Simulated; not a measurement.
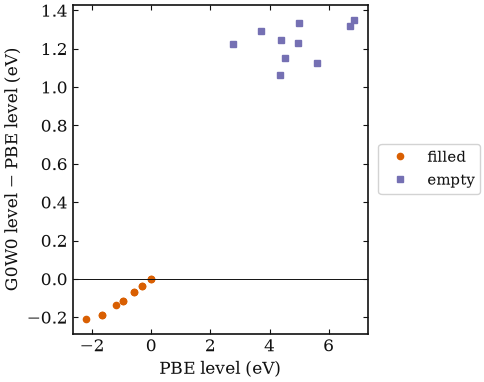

Change of each level from PBE to G0W0 against its PBE energy, both sets counted from their own valence top.

System: rocksalt MgS, space group Fm-3m (No. 225), 2 atoms in the primitive cell, relaxed with r2SCAN; cubic a = 5.203 Å. Starting point: PBE, built-in PAW set, no spin polarisation, no spin-orbit coupling, 4×4×4 k mesh, 420 eV cutoff, fixed occupations. Many-body step: G0W0 with empty bands 57, screening cutoff 80 eV and frequency treatment contour deformation.

> By how much does the gap open?

Over the k points that were corrected, the smallest gap goes from 2.77 eV in PBE (Γ to X) to 3.99 eV in G0W0 (Γ to X), a change of +1.22 eV (+44 %).

> What are the quasiparticle weights at the band edges?

The quasiparticle weight (renormalisation factor) lies between 0.77 and 0.81 for the top filled and first empty levels.

> Is the correction a rigid shift of the empty levels?

Counted from the valence top, the lowest empty level moves by +1.29 eV at Γ, +1.22 eV at X and +1.16 eV at L; over the 6 points that were corrected the shifts run from +1.16 to +1.34 eV: a spread of 0.18 eV on a mean of 1.25 eV, so one scissor shift describes this level well. The top filled level also moves against the valence top, by −0.19 eV at X.

| k point | PBE direct gap (eV) | G0W0 direct gap (eV) |
| --- | --- | --- |
| Γ | 3.71 | 5.00 |
| X | 4.45 | 5.86 |
| L | 5.12 | 6.35 |

The k mesh is coarse (spacing up to 0.52 Å⁻¹), so the values aren't converged. Bands, cutoffs and mesh are finite, so these values aren't at the basis limit.

Time and hardware: the run behind this (2 atoms in its input) needed 1.7 s of wall time on 2 threads of Intel Xeon 6975P-C (Granite Rapids), with a peak memory of 0.38 GiB. The command was `dft run input.yaml --threads 2 --pin off --max-ram 3686MiB --backend cpu --events-out ev --progress --plain --runs-dir out`. The host was shared, and the program was a development build.
